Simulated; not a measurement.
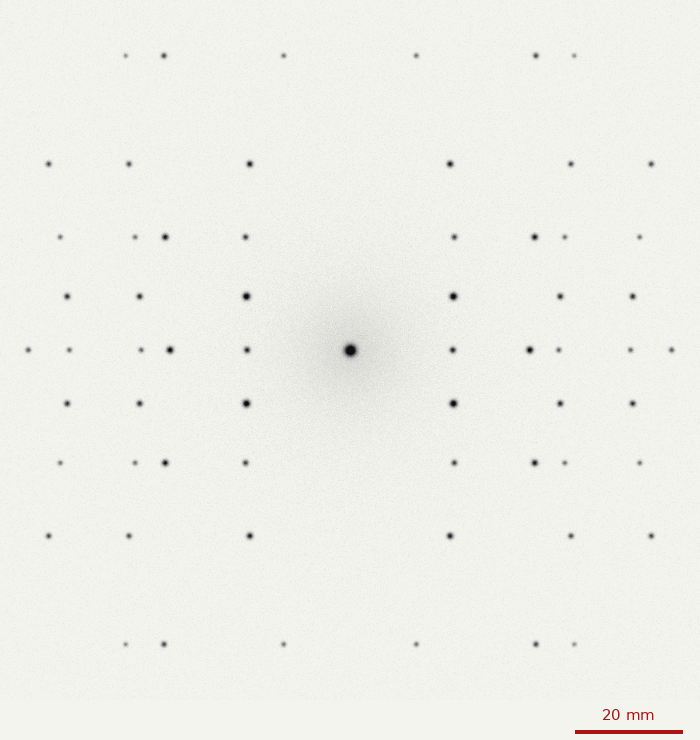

Simulated X-ray rotation photograph: Mo Kα radiation (λ = 0.7107 Å), cylindrical film of radius 57.3 mm unrolled, rotation axis vertical and normal to the beam, kinematic intensities without Lorentz or polarisation factors, the film spanning ±63° about the beam; spots down to d = 0.69 Å.

**What lattice repeat along the rotation axis do the layer lines give?**

The first layer line lies 10.1 mm from the equator, so tan ν = 0.176, sin ν = 0.174 and the period is λ/sin ν = 4.09 Å. Further lines follow at 21.2, 35.0, 55.4 mm.

The crystal is Ni, space group P6_3/mmc (No. 194), a = 2.44 Å, c = 4.09 Å (hexagonal axes). Structure: coordinates from a relaxation with DFT, PAW plane waves, r2scan; the starting structure was generated, so it need not be a known form of this composition.

**About which axis was it rotated?**

About [001], whose length in the conventional cell is 4.090 Å. The period alone comes close to that of [210] as well.

The run behind this (2 atoms in its input) took 2 min of wall time on 2 threads of Arm Neoverse V1. The command was `dft run input.yaml --threads 2 --pin off --max-ram 4096MiB --backend cpu --events-out ev --progress --plain --runs-dir out`. The host was shared with other jobs. The program was a development build.
